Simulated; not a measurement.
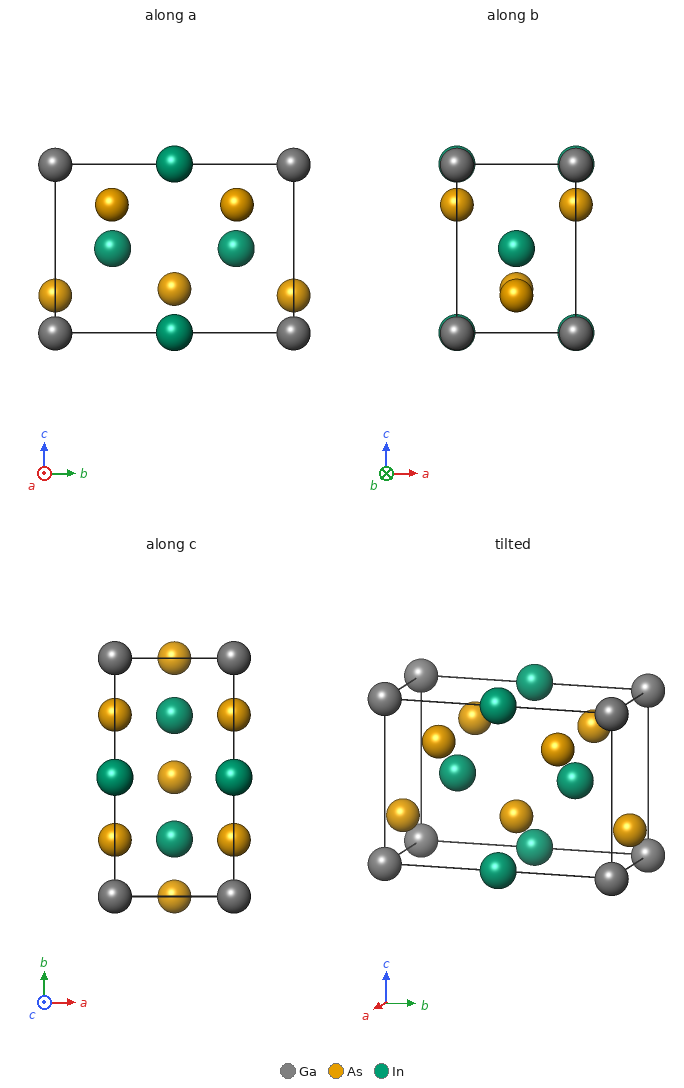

A spheres-only rendering, viewed along the a axis, along the b axis, along the c axis and slightly off an axis. Lines trace the edges of the conventional unit cell.

Lattice parameters: a = 4.238 Å, b = 8.485 Å, c = 6.000 Å, α = 90.00°, β = 90.00°, γ = 90.00°. Put a along x and b in the xy plane.

### Give the structure in the form of a POSCAR file, with free fractional coordinates to two decimals.

```
Ga As In
1.0
     4.238    0.000    0.000
     0.000    8.485    0.000
     0.000    0.000    6.000
Ga As In
1 4 3
Direct
  0.00 0.00 0.00
  0.50 0.00 0.22
  0.00 0.24 0.76
  0.50 0.50 0.26
  0.00 0.76 0.76
  0.50 0.24 0.50
  0.00 0.50 0.00
  0.50 0.76 0.50
```

The structure comes from a structure type filled with these elements by a generator (whether the compound takes this form wasn't checked). Earlier steps of the study may have refined or changed the cell and positions. An electronic-structure calculation with the program was run on it.
